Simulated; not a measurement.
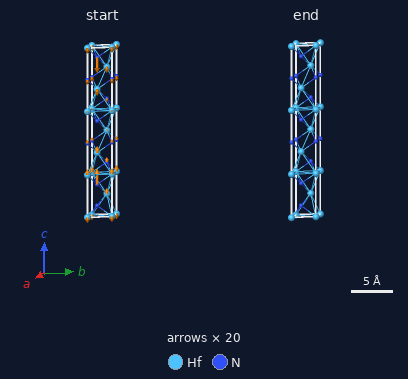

The structure of crystalline HfN (a generated structure, set up in P-3m1) before (left) and after (right) a relaxation, at one scale. The orange arrows give the displacements (the part carried along by the change of the cell is left out), magnified 20 times.

A ball-and-stick model of the cell of the calculation, seen slightly off an axis.

Case: stacking ABACBACB.

All numbers below come from DFT PBE, scalar-relativistic, plane waves, PAW.

Input file:
```yaml
crystal:
  lattice:
    - [3.2159940711, 0.0, 0.0]
    - [-1.6079970356, 2.785132564, 0.0]
    - [0.0, 0.0, 21.0018186141]
  atoms:
    - { symbol: Hf, position: [0.0, 0.0, 0.0] }
    - { symbol: "N", position: [0.6666666667, 0.3333333333, 0.0625] }
    - { symbol: Hf, position: [0.3333333333, 0.6666666667, 0.125] }
    - { symbol: "N", position: [0.6666666667, 0.3333333333, 0.1875] }
    - { symbol: Hf, position: [0.0, 0.0, 0.25] }
    - { symbol: "N", position: [0.3333333333, 0.6666666667, 0.3125] }
    - { symbol: Hf, position: [0.6666666667, 0.3333333333, 0.375] }
    - { symbol: "N", position: [0.0, 0.0, 0.4375] }
    - { symbol: Hf, position: [0.3333333333, 0.6666666667, 0.5] }
    - { symbol: "N", position: [0.6666666667, 0.3333333333, 0.5625] }
    - { symbol: Hf, position: [0.0, 0.0, 0.625] }
    - { symbol: "N", position: [0.3333333333, 0.6666666667, 0.6875] }
    - { symbol: Hf, position: [0.6666666667, 0.3333333333, 0.75] }
    - { symbol: "N", position: [0.0, 0.0, 0.8125] }
    - { symbol: Hf, position: [0.3333333333, 0.6666666667, 0.875] }
    - { symbol: "N", position: [0.6666666667, 0.3333333333, 0.9375] }
basis:
  ecutwfc: 420
kpoints:
  mp_grid: { grid: [12, 12, 3] }
hamiltonian:
  xc: pbe
scf:
  occupations: { method: gaussian, width: 0.1 }
output:
  forces: true
  stress: true
  eigenvalues: true
  populations: true
relax:
  adjacent_minimum: "off"
  f_tol: 0.01
  max_steps: 45
  cell: { stress_tol: 0.05 }
```

Command:
```bash
dft run input.yaml --threads 1 --pin off --max-ram 2560MiB --backend cpu --events-out ev --progress --plain --runs-dir out
```

Question: Summarise the run.

Answer: The run was cut off at its time limit before the program reported convergence, but its last step already meets the force threshold: the largest component is 0.0046 eV/Å against 0.01 eV/Å. The pressure is within 0.05 GPa of its target. Over 3 accepted moves (4 points after the start) the energy falls by 0.128 eV per cell of the calculation. Largest force component: 0.98 eV/Å at the start, 0.0046 eV/Å at the end. The pressure goes from 0.20 to −0.05 GPa. The line search rejected the trial step at point 1 of the run, counted from 0. The largest moves relative to the cell, 0.098 Å, are those of N4 and N16. N4 goes along +c. By element the largest moves are N 0.098 Å, Hf 0.041 Å. Cell: a = b 3.216 → 3.200 Å (−0.5 %), c 21.002 → 21.248 Å (+1.2 %). Volume +0.1 %. Some distances before and after: Hf1–Hf3 3.215 → 3.294 Å, Hf1–N16 2.274 → 2.312 Å, Hf15–N16 2.274 → 2.240 Å, Hf13–Hf15 3.215 → 3.238 Å. Among the angles between lasting bonds that change: Hf1–N16–Hf15 180.0° → 177.5°, Hf1–N16–Hf1 90.0° → 87.6°. The space group stays P-3m1 (No. 164). The run took 13 min on 1 thread of Arm Neoverse V1, with other jobs on the host, peak memory 1.2 GiB.
